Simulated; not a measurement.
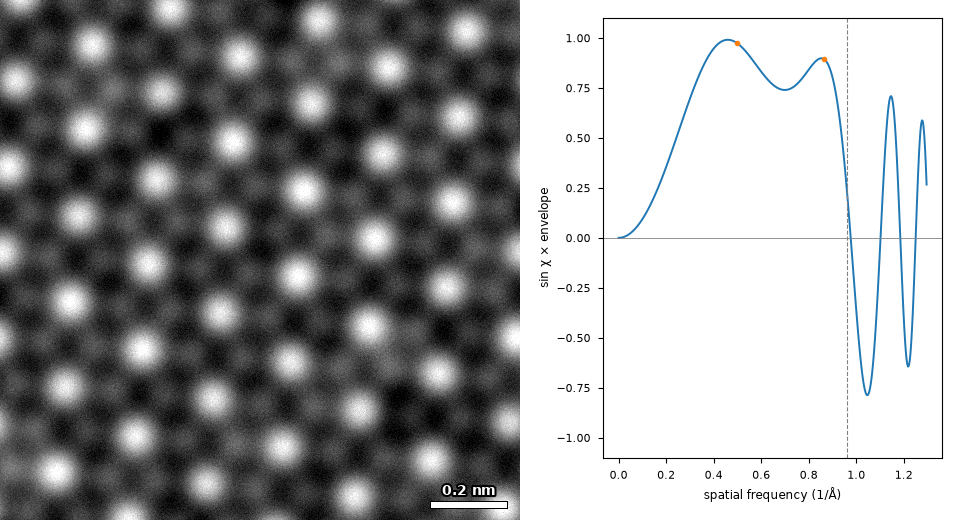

Phase-contrast TEM-like image of NaLuSe2 (R-3m, No. 166) along [001]. Simulated in the weak-phase-object approximation with neutral-atom potentials: 200 kV, Cs = −40 µm, defocus +120 Å (negative is underfocus), defocus spread 8 Å, aperture 0.96 1/Å. Shot noise and the speckle of an amorphous layer were added. Structure: the geometry relaxed with the program, DFT PBEsol, scalar-relativistic, plane waves, PAW; the starting structure was generated, so it need not be a known form of this composition.

The plot gives the contrast transfer function, the aperture (dashed) and the crystal's spatial frequencies that carry visible contrast (dots).

What point resolution do these settings give, and which lattice spacings pass?

Answer. About 1.0 Å (0.66 |Cs|^(1/4) λ^(3/4) with λ = 0.0251 Å). The spacings that carry visible contrast are {110} at 2.00 Å, {300} at 1.16 Å.

Do the atom columns appear dark or bright, and why?

Answer. Bright. With negative Cs and overfocus sin χ is positive over the pass band, so the strongest columns (Lu + 2 Se + Na) come out brighter than the background.

Cost: the PBEsol cell relaxation behind this (4 atoms in its input) took 1.7 min of wall time on 4 threads (processor not recorded). The program was a development build.
